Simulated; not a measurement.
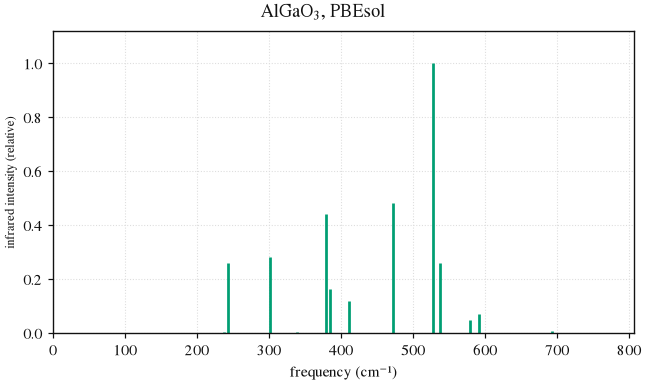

The plot gives the computed infrared spectrum of the zone-centre phonons for AlGaO₃, space group R3c (No. 161) (cell built by us, not taken from a database). The spectrum is scaled to its strongest line. These are zero-field (TO) frequencies; inactive modes don't show.

The given structure:
```
CELL_PARAMETERS angstrom
2.44378 1.41092 4.39986
-2.44378 1.41092 4.39986
0.00000 -2.82183 4.39986
ATOMIC_POSITIONS crystal
Al 0.85051 0.85051 0.85051
Ga 0.64144 0.64144 0.64144
Al 0.35051 0.35051 0.35051
Ga 0.14144 0.14144 0.14144
O 0.73430 0.45803 0.06571
O 0.95803 0.23430 0.56571
O 0.06571 0.73430 0.45803
O 0.45803 0.06571 0.73430
O 0.56571 0.95803 0.23430
O 0.23430 0.56571 0.95803
```

How it was computed, with an electronic-structure code: perturbation theory at the zone centre of a relaxed insulator, optical modes (intensities summed over a level), dielectric tensors and Born charges, a negative frequency is imaginary, spin-unpolarised plane waves. Level: PBEsol.

periodic directions 3; potentials PAW; wave cutoff 420 eV; k mesh 6×6×6.

**Which are the strongest infrared lines?**

The strongest infrared line is at 527.6 cm⁻¹, followed by 472.2 (48 % of it), 379.8 (44 % of it) and 301.1 (28 % of it).

Keep in mind: empty bands loosely converged; reference bands not vouched for.

Cost: the PBEsol phonon run behind this took 55 s on one NVIDIA H100 GPU, with 2 threads of AMD EPYC 7R13 (Zen 3). The host was shared, so the time is rough. The program was a development build.
